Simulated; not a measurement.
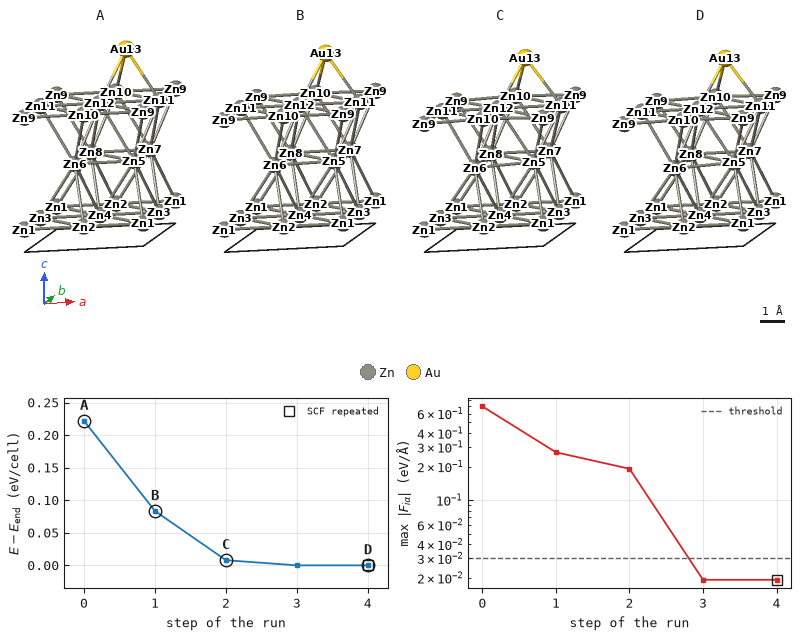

Frames of a constrained relaxation of a slab of composition Zn₁₂Au, marked on the history of the run. A ball-and-stick model of the cell of the calculation, outlined in the plane, without the vacuum, seen slightly off an axis.

It is Au on Zn(0001), set down by a guess. The run was meant to prepare an end point of a later path (adatom hop) calculation, from a guessed geometry; whether the relaxed structure still is that end point isn't judged here. 4 atoms are held fixed.

Computed with DFT PBE-D3(BJ), scalar-relativistic, plane waves, PAW. (plane-wave cutoff 420 eV; k-point mesh 5 × 5 × 1; occupations gaussian; smearing width 0.1 eV; no spin polarisation; atoms relaxed in a fixed cell; force threshold 0.03 eV/Å; at most 60 steps)

### What happens along the run?

After 3 accepted moves (4 points after the start) the energy has fallen by 0.222 eV per cell of the calculation. Largest force component left free by the constraints: 0.7 eV/Å at the start, 0.019 eV/Å at the end. 1 step only repeated the SCF at the same geometry. Au13 moves most: 0.43 Å at 9° to the normal (−c side). By element the largest moves are Au 0.43 Å, Zn 0.29 Å. The cell doesn't change. Some distances before and after: Zn5–Zn9 2.907 → 2.732 Å, Zn2–Zn6 2.907 → 2.745 Å, Zn3–Zn6 2.907 → 2.746 Å, Zn10–Au13 2.709 → 2.557 Å. Bond angles that change, for instance: Zn10–Au13–Zn12 59.4° → 65.7°, Zn10–Au13–Zn11 59.7° → 65.7°. From step 0 to 1: Au13 moves most (0.19 Å), energy −0.138 eV per cell of the calculation. From step 1 to 2: Au13 moves most (0.19 Å), energy −75.5 meV per cell of the calculation. From step 2 to 4: Au13 moves most (0.04 Å), energy −7.9 meV per cell of the calculation.

| step | E − E(0), meV/atom | largest force component, eV/Å | note |
| --- | --- | --- | --- |
| 0 | 0.00 | 0.6952 |  |
| 1 | -10.65 | 0.2689 |  |
| 2 | -16.46 | 0.1912 |  |
| 3 | -17.07 | 0.0192 |  |
| 4 | -17.07 | 0.0192 | same geometry, SCF repeated |

Limits of the set-up: the periodic images lie only 5.3 Å apart, so the values are limited by the cell's size.

Time and hardware: the PBE-D3(BJ) relaxation behind this (13 atoms in its input) took 26 s (wall time) on 4 threads of Intel Xeon 6975P-C (Granite Rapids), with a peak memory of 1.3 GiB. The command was `dft run input.yaml --threads 4 --pin off --max-ram 10240MiB --backend cpu --events-out ev --progress --plain --runs-dir out`. The host was shared, so the time is rough. The program was a development build.
